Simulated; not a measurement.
A series of calculations on WSe3

**1. Vibrations**

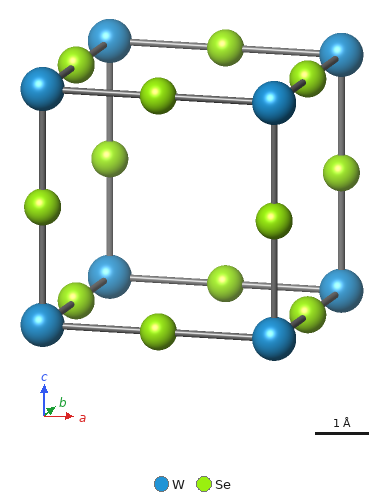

Phonons of solid WSe3 (a generated structure) relaxed at 25 GPa, space group Pm-3m (No. 221), at the zone centre. A ball-and-stick model of the cell of the calculation, seen slightly off an axis.

Computed with DFT PBEsol, scalar-relativistic, plane waves, PAW. Settings: plane-wave cutoff 420 eV; k-point mesh 10 × 10 × 10; occupations fermi dirac; smearing width 0.15 eV; target pressure 25 GPa; no spin polarisation.

The frequencies depend somewhat on the k-mesh and the smearing.

> Give the spectrum at this point.

The calculation's cell holds 4 atoms, so there are 9 optical modes, in 3 levels. The optical modes span 2T₁u + T₂u. Two levels are unstable (imaginary frequency).

```csv
level,symmetry,frequency (cm⁻¹),activity
1,T₁u,61i,infrared-active
2,T₂u,52i,silent
3,T₁u,405,infrared-active
```

In this calculation the crystal has no gap, so free carriers would screen its infrared response.

The displacement patterns (one member of each degenerate set):

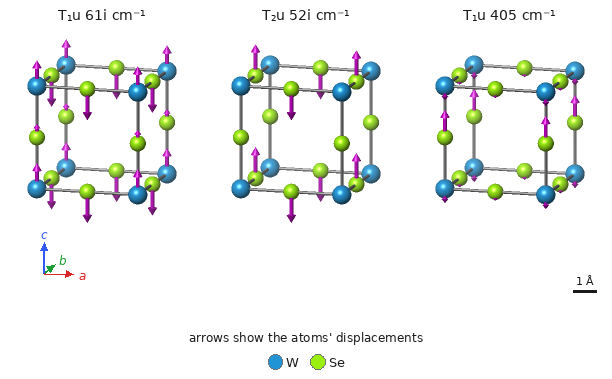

**2. Vibrations**

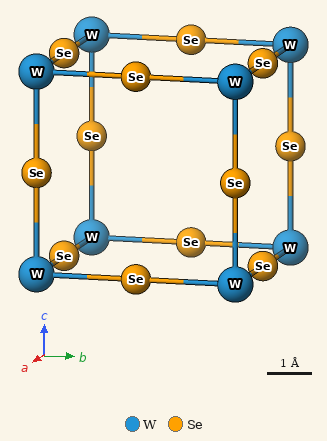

Lattice vibrations of solid WSe3 (a generated structure) relaxed at 8 GPa, space group Pm-3m (No. 221), at the zone centre. The picture is a ball-and-stick view of the cell of the calculation, seen slightly off an axis.

All numbers below come from DFT PBEsol, scalar-relativistic, plane waves, PAW. Set-up: plane-wave cutoff 420 eV; k-point mesh 10 × 10 × 10; occupations fermi dirac; smearing width 0.15 eV; target pressure 8 GPa; no spin polarisation.

The frequencies depend somewhat on the k-mesh and the smearing.

List the optical modes.

The calculation's cell holds 4 atoms, so there are 9 optical modes, in 3 levels. The optical modes span 2T₁u + T₂u. One level is unstable (imaginary frequency).

| level | symmetry | frequency (cm⁻¹) | activity |
| --- | --- | --- | --- |
| 1 | T₁u | 32i | infrared-active |
| 2 | T₂u | 24 | silent |
| 3 | T₁u | 310 | infrared-active |

In this calculation the crystal has no gap, so free carriers would screen its infrared response.

The modes drawn as arrows (one member of each degenerate set):

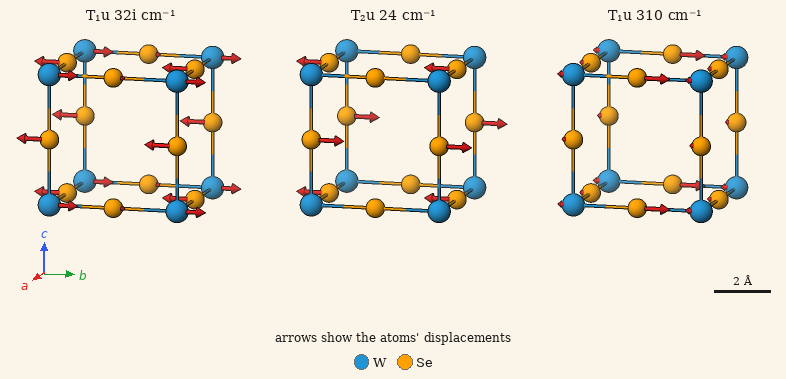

**3. One mode**

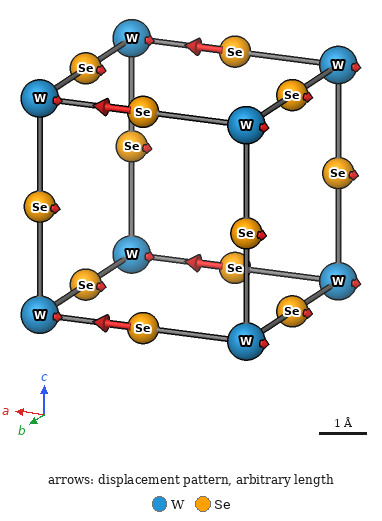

One vibrational mode of crystalline WSe$_{3}$ (a generated structure) at the zone centre. The red arrows are the displacements of the atoms (eigenvector over the root of the mass), of arbitrary overall length and sign. A ball-and-stick model of the cell of the calculation, seen from a free direction.

Method: DFT PBEsol, scalar-relativistic, plane waves, PAW. Settings: plane-wave cutoff 420 eV; k-point mesh 10 × 10 × 10; occupations fermi dirac; smearing width 0.15 eV; no spin polarisation.

The frequencies depend somewhat on the k-mesh and the smearing.

Question: Give the symmetry, activity and frequency of this mode.

Answer: This is the T₁u mode (triply degenerate; one member of the set is drawn) at 7.30 THz, the highest optical level (1 lower level is imaginary, so the structure is unstable), infrared-active by symmetry. All motion is along a; of the bonds it mainly stretches Se–W, some lengthening while others shorten; the kinetic energy is shared as Se 90 %, W 10 %. In this calculation the crystal has no gap, so free carriers would screen its infrared response.

**4. Softest mode**

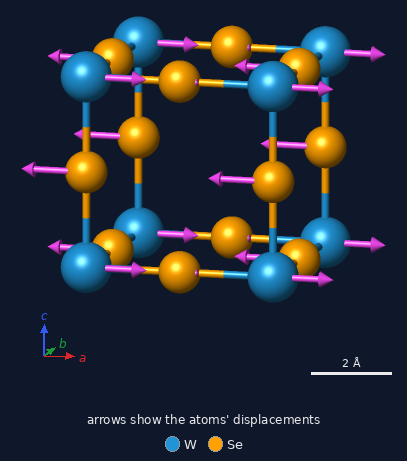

The lowest optical mode of crystalline WSe3 (a generated structure) at 0.98 times its rest volume, space group Pm-3m (No. 221), at the zone centre. The pink arrows give the relative displacements of the atoms. Style: ball-and-stick. Shown: the cell of the calculation, slightly off an axis.

Level of theory: DFT PBEsol, scalar-relativistic, plane waves, PAW. Set-up: plane-wave cutoff 420 eV; k-point mesh 10 × 10 × 10; occupations fermi dirac; smearing width 0.15 eV; no spin polarisation.

The frequencies depend somewhat on the k-mesh and the smearing.

> Is the structure stable against all modes at this point?

No. This is the T₁u mode (triply degenerate; one member of the set is drawn) at 37i cm⁻¹, the lowest optical level, infrared-active by symmetry. All motion is along a; it mainly bends the Se–W bonds; the kinetic energy is shared as Se 55 %, W 45 %. In this calculation the crystal has no gap, so free carriers would screen its infrared response. The frequency is imaginary, so the structure is unstable against this distortion. Freezing in the drawn pattern lowers the space group from Pm-3m to P4mm (No. 99).

**5. Softest mode**

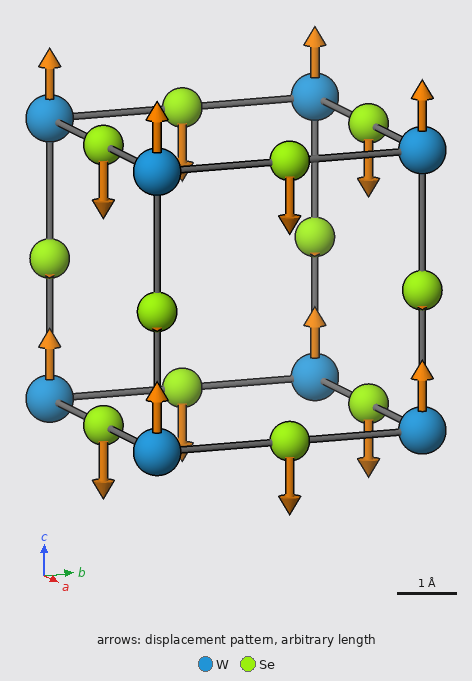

The lowest optical mode of solid WSe3 (a generated structure) at 1.02 times its rest volume, space group Pm-3m (No. 221), at the zone centre. The orange arrows give the relative displacements of the atoms. The picture is a ball-and-stick view of the cell of the calculation, seen slightly off an axis.

Method: DFT PBEsol, scalar-relativistic, plane waves, PAW. Settings: plane-wave cutoff 420 eV; k-point mesh 10 × 10 × 10; occupations fermi dirac; smearing width 0.15 eV; no spin polarisation.

The frequencies depend somewhat on the k-mesh and the smearing.

**Is this crystal at a minimum with respect to the drawn distortion?**

No. This is the T₁u mode (triply degenerate; one member of the set is drawn) at 48i cm⁻¹, the lowest optical level, infrared-active by symmetry. All motion is along c; it mainly bends the Se–W bonds; the kinetic energy is shared as Se 52 %, W 48 %. In this calculation the crystal has no gap, so free carriers would screen its infrared response. The frequency is imaginary, so the structure is unstable against this distortion. Freezing in the drawn pattern lowers the space group from Pm-3m to P4mm (No. 99).

Timing: 5 timed runs behind this (PBEsol phonon) took 2.4 to 3.4 min of wall time each (median 3.3 min), on 2 threads of Arm Neoverse V1. Launch command: `dft run input.yaml --threads 2 --pin off --max-ram 6144MiB --backend cpu --events-out ev --progress --plain --runs-dir out`. The hosts were shared with other jobs. The program was a development build.
